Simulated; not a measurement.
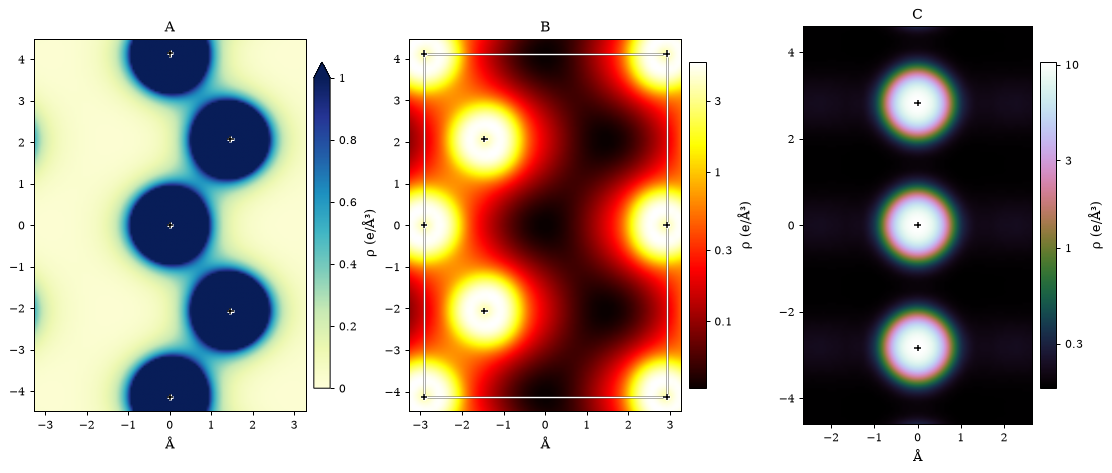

The valence pseudo-density of 3 systems, each on a plane through atoms (crosses mark nuclei in the plane).

These are results of DFT, PBE, plane waves (420 eV) with PAW, scalar-relativistic, not measurements.

System 1: Pt, the (110) plane of the conventional cell. Space group Fd-3m; set up as Pt, diamond; a generated structure, not necessarily the stable one; changed on purpose from its base cell (volume × 1.04); computed pressure about −4 GPa in this cell.

```cif
data_structure
_symmetry_space_group_name_H-M 'P 1'
_symmetry_Int_Tables_number 1
_cell_length_a 5.8558
_cell_length_b 5.8558
_cell_length_c 5.8558
_cell_angle_alpha 90.000
_cell_angle_beta 90.000
_cell_angle_gamma 90.000
_cell_volume 200.80
loop_
_atom_site_label
_atom_site_type_symbol
_atom_site_fract_x
_atom_site_fract_y
_atom_site_fract_z
_atom_site_occupancy
Pt1 Pt 0.75000 0.25000 0.25000 1
Pt2 Pt 0.25000 0.75000 0.25000 1
Pt3 Pt 0.25000 0.25000 0.75000 1
Pt4 Pt 0.75000 0.75000 0.75000 1
Pt5 Pt 0.50000 0.00000 0.00000 1
Pt6 Pt 0.00000 0.50000 0.00000 1
Pt7 Pt 0.00000 0.00000 0.50000 1
Pt8 Pt 0.50000 0.50000 0.50000 1
```

System 2: W, the (011) plane of the conventional cell. Space group Fd-3m; set up as W, diamond; a generated structure, not necessarily the stable one.

System 3: Ti, the (100) plane of the conventional cell. Space group P6/mmm; set up as Ti, omega (AlB2-type); a generated structure, not necessarily the stable one; a base cell at its own volume; computed without spin polarisation.

Question: Match each panel to its system.

Answer: Panel A is system 1, Pt: the plane holds Pt. Pt–Pt (2.54 Å): the density is about 0.6 e/Å³ at the midpoint. Panel B is system 2, W: the plane holds W. W–W (2.53 Å): ρ at the midpoint is about 0.66 e/Å³. Panel C is system 3, Ti: the plane holds Ti. Ti–Ti (2.83 Å): ρ at the midpoint is about 0.19 e/Å³.

Run times: 3 timed runs behind this (inputs of 2 to 3 atoms) needed 0.3 to 8.5 s of wall time each, on 1 to 4 threads of Arm Neoverse V2 or Intel Xeon Platinum 8259CL (Skylake/Cascade Lake). Launch command of the longest: `dft run input.yaml --threads 1 --pin off --max-ram 3584MiB --backend cpu --events-out ev --progress --plain --runs-dir out`. The hosts were shared, and the program was a development build.
